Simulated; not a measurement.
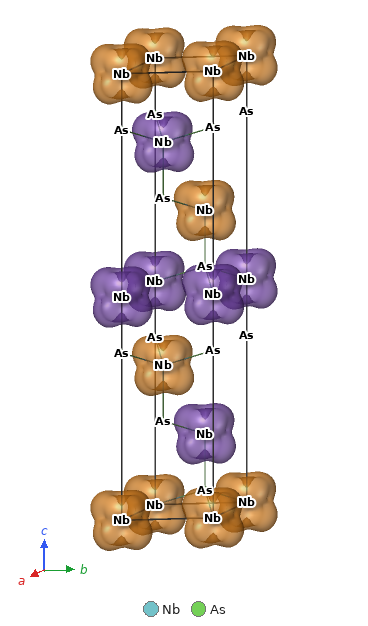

Figure 1: NbAs. Isosurfaces of the magnetisation density (up minus down) at +0.015 (orange) and −0.015 e/Å³ (purple), seen slightly off an axis. Sticks mark near contacts.

Space group F-43m (the run itself found R3m); started from the zinc blende prototype, which need not be the ambient phase; computed pressure about −7 GPa in this cell; spin-polarised.

Method: DFT PBEsol, scalar-relativistic, plane waves, PAW.

The density is the valence pseudo-density of a PAW calculation; it isn't the true density close to the nuclei.

```yaml
crystal:
  lattice:
    - [-2.96508, 2.96508, 0.00000]
    - [2.96508, 0.00000, 2.96508]
    - [11.86031, 11.86031, -11.86031]
  atoms:
    - { symbol: Nb, position: [0.33333, 0.66667, 0.66667] }
    - { symbol: Nb, position: [0.66667, 0.33333, 0.33333] }
    - { symbol: Nb, position: [0.00000, 0.00000, 0.00000] }
    - { symbol: As, position: [0.66667, 0.33333, 0.70833] }
    - { symbol: As, position: [0.00000, 0.00000, 0.37500] }
    - { symbol: As, position: [0.33333, 0.66667, 0.04167] }
    - { symbol: Nb, position: [0.66667, 0.33333, 0.83333] }
    - { symbol: Nb, position: [0.00000, 0.00000, 0.50000] }
    - { symbol: Nb, position: [0.33333, 0.66667, 0.16667] }
    - { symbol: As, position: [0.00000, 0.00000, 0.87500] }
    - { symbol: As, position: [0.33333, 0.66667, 0.54167] }
    - { symbol: As, position: [0.66667, 0.33333, 0.20833] }
```

> Which atoms carry the moments, and with what signs?

The largest spin moments sit on Nb: +0.4 μB (×3) and −0.4 μB (×3) in one cell of 12 atoms: antiferromagnetic in this solution, which needn't be the ground state, with some nearest magnetic neighbours parallel and some opposed. The cell of the calculation (4 atoms) carries 0.0 μB of net spin moment.

The PBEsol single point behind this (4 atoms in its input) took 76 s on one thread of virtual AMD Turin (Zen 5), with a peak memory of 0.68 GiB. Command: `dft run input.yaml --threads 1 --pin off --max-ram 2560MiB --backend cpu --events-out ev --progress --plain --runs-dir out`. The host was shared with other jobs. The program was a development build.
